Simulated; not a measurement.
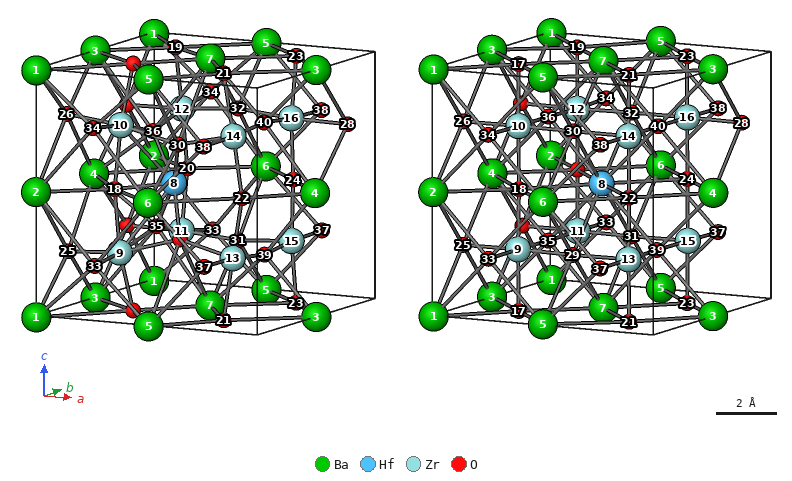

Two geometries of a defect cell of composition Ba7HfZr8O24, drawn at one scale. One is the start of a relaxation, the other its converged end. The picture is a ball-and-stick view of the cell of the calculation (origin shifted), seen from a free direction.

Method: DFT, PBEsol, PAW, plane waves. (plane-wave cutoff 420 eV; k-point mesh 1 × 1 × 1; mesh shifted by (0.25, 0.25, 0.25); collinear spin; atoms relaxed in a fixed cell; force threshold 0.03 eV/Å; at most 80 steps)

Which of the two is the end point?

The left one is the relaxed one. The atom that moves furthest is the Hf atom (1.11 Å along [−1 −1 0]). Largest moves by element: Hf 1.11 Å, O 0.54 Å, Ba 0.16 Å, Zr 0.13 Å. The cell stays as it was. Some distances before and after: Hf–O 2.979 → 4.161 Å, Hf–O 2.952 → 3.869 Å, Hf–O 2.971 → 3.879 Å, Hf–Zr 3.589 → 2.762 Å. Bond angles that change, for instance: O–Hf–O 121.4° → 165.9°, Hf–O–Zr 90.3° → 125.0°, Hf–O–Zr 90.1° → 124.5°. Over 13 geometry steps the energy falls by 3.473 eV per cell of the calculation. Largest force component: 0.98 eV/Å at the start, 0.018 eV/Å at the end. The program noted that the starting moments weren't kept.

Limits of the set-up: the periodic images lie only 8.4 Å apart, so the values are limited by the cell's size.

Cost: the PBEsol relaxation behind this (40 atoms in its input) took 2.8 min (wall time) on 7 threads of Arm Neoverse V2. The command was `dft run in.yaml --threads 7 --pin off --max-ram 13300MiB --runs-dir r --events-out ev --progress --plain`. The host was shared with other jobs. The program was a development build.
